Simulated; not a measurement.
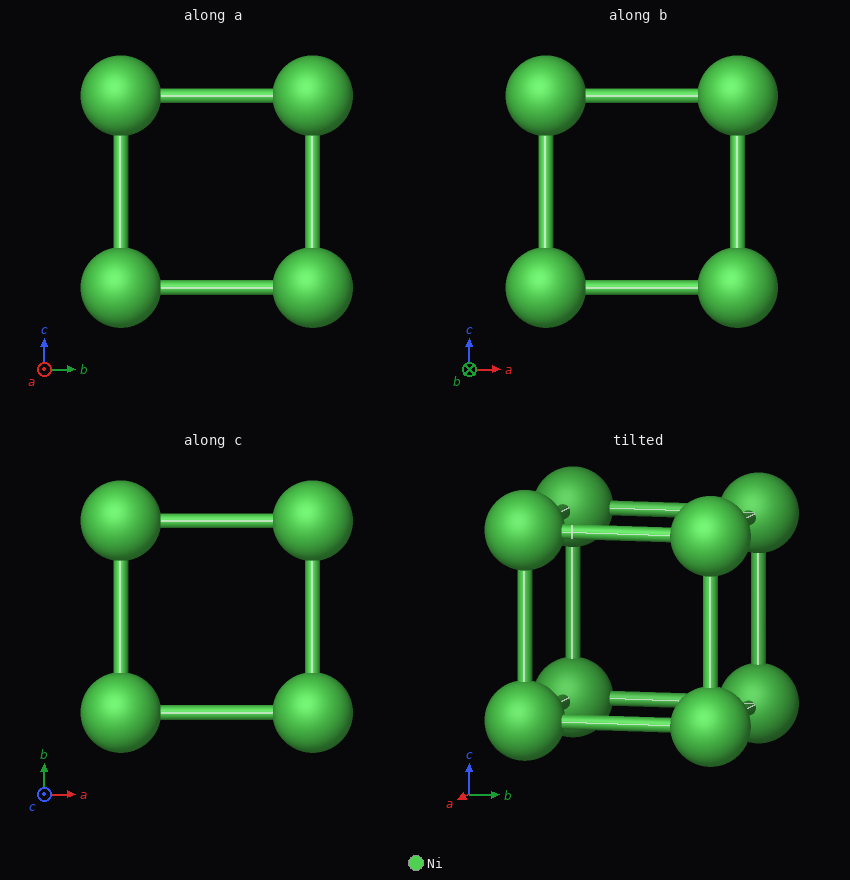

We look at a ball-and-stick model of the crystal along the a axis, along the b axis, along the c axis and slightly off an axis. One conventional unit cell is framed, with atoms on its boundary repeated.

Lattice parameters: a = 2.191 Å, b = 2.191 Å, c = 2.191 Å, α = 90.00°, β = 90.00°, γ = 90.00°.

Q: Record the structure as a table of Wyckoff sites.

A: Space group Pm-3m (No. 221).
| atom | site | x | y | z |
| --- | --- | --- | --- | --- |
| Ni | 1a | 0.0000 | 0.0000 | 0.0000 |

The structure was taken from a structure type filled with this element by a generator (whether the element takes this form wasn't checked). Earlier steps of the study may have refined or changed the cell and positions. An electronic-structure calculation with the program was run on it.

At this level of theory the cell isn't at rest (compressed, at 29 GPa), so its distances can differ from those at equilibrium, the more so the softer the solid.

The PBEsol equation of state behind this took 0.89 s on 2 threads of Arm Neoverse V2. The host was shared, and the program was a development build.
